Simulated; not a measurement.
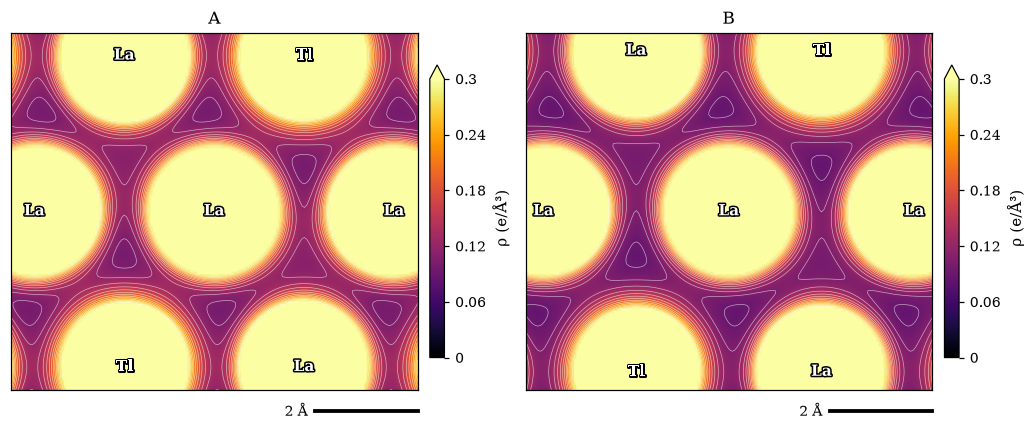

La$_{3}$Tl. The valence charge density (pseudo) of two cells that differ in size, on the (111) plane of each (indices in the axes of the calculation cell), at one length scale and on one colour scale: B has 33.8 Å³ an atom and A 30.8.

Method: DFT PBE, scalar-relativistic, plane waves, PAW.

Core electrons are frozen (PAW), and the valence fields are smoothed inside the atomic spheres.

### What does the compression do to the bonding and the properties?

From the larger cell to the smaller, La–Tl goes from 3.63 to 3.52 Å, and the density at its midpoint from 0.11 to 0.13 e/Å³; La–La goes from 3.63 to 3.52 Å, and the density at its midpoint from 0.1 to 0.12 e/Å³; the pressure goes from −1.1 to 2.7 GPa.

Run times: of two timed runs behind this (PBE fixed-volume relaxation; inputs of 4 atoms), the shorter took 22 s of wall time and the longer 26 s, on one thread of Intel Xeon at 2.7 GHz. The hosts were shared with other jobs. The program was a development build.
